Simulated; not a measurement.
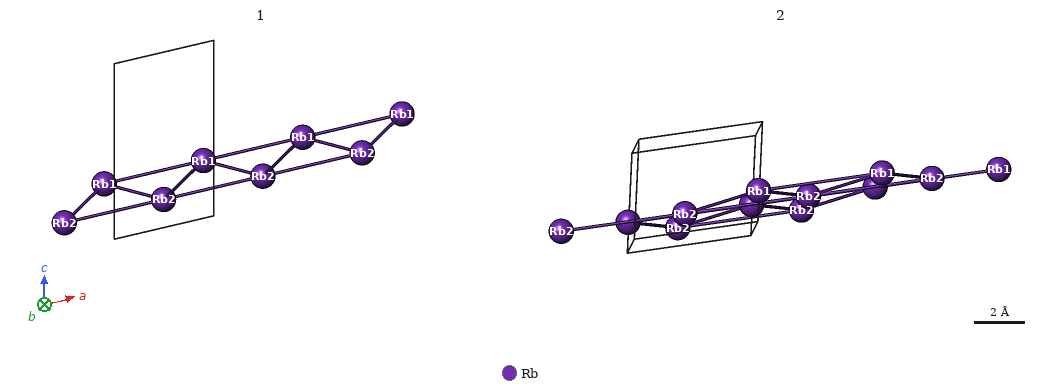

Two geometries of crystalline Rb (built on the random type) (coarse preliminary run), drawn at one scale. One is the start of a relaxation, the other its converged end. A ball-and-stick model of the cell of the calculation, reduced to other axes, repeated 2 × 1 × 1 with one cell outlined, seen along the b axis. Lengths and directions refer to the drawn axes.

Computed with an electronic-structure code, DFT PBE, scalar-relativistic, plane waves, PAW. (plane-wave cutoff 420 eV; k-point mesh 4 × 4 × 4; occupations gaussian; smearing width 0.1 eV; no spin polarisation; cell and atoms relaxed; force threshold 0.04 eV/Å; at most 70 steps)

**Which one is relaxed?**

Structure 2 is the relaxed one. Case: random cell without symmetry. The largest moves relative to the cell, 1.04 Å, are those of Rb1 and Rb2. Rb1 goes along [2 3 −1]. Cell: a 4.143 → 5.051 Å (+21.9 %), b 7.849 → 9.110 Å (+16.1 %), c 7.854 → 5.284 Å (−32.7 %), α 64.5° → 53.6°, β 75.5° → 79.7°, γ 84.0° → 89.0°. Volume −14.3 %. Some distances before and after: Rb1–Rb2 8.387 → 4.774 Å, Rb1–Rb1 7.854 → 5.284 Å, Rb1–Rb2 (another image) 3.492 → 5.528 Å, Rb1–Rb2 (another image) 6.984 → 5.165 Å. Near contacts open: Rb1–Rb2 (3.49 → 5.53 Å). Among the angles between lasting bonds that change: Rb1–Rb1–Rb2 125.6° → 113.9°. The space group stays P-1 (No. 2). After 13 accepted moves (14 points after the start) the energy has fallen by 593 meV per atom. Largest force component: 1.2 eV/Å at the start, 0.029 eV/Å at the end. The pressure goes from 1.36 to −0.07 GPa. The SCF was repeated once at an unchanged geometry on a basis and grid sized afresh for the cell, which shifted the energy by 0.3 meV per atom at most. The run took of the order of 90 core-seconds on a shared host.

Limits of the set-up: the k-point mesh may be coarse for a cell with partly filled bands.
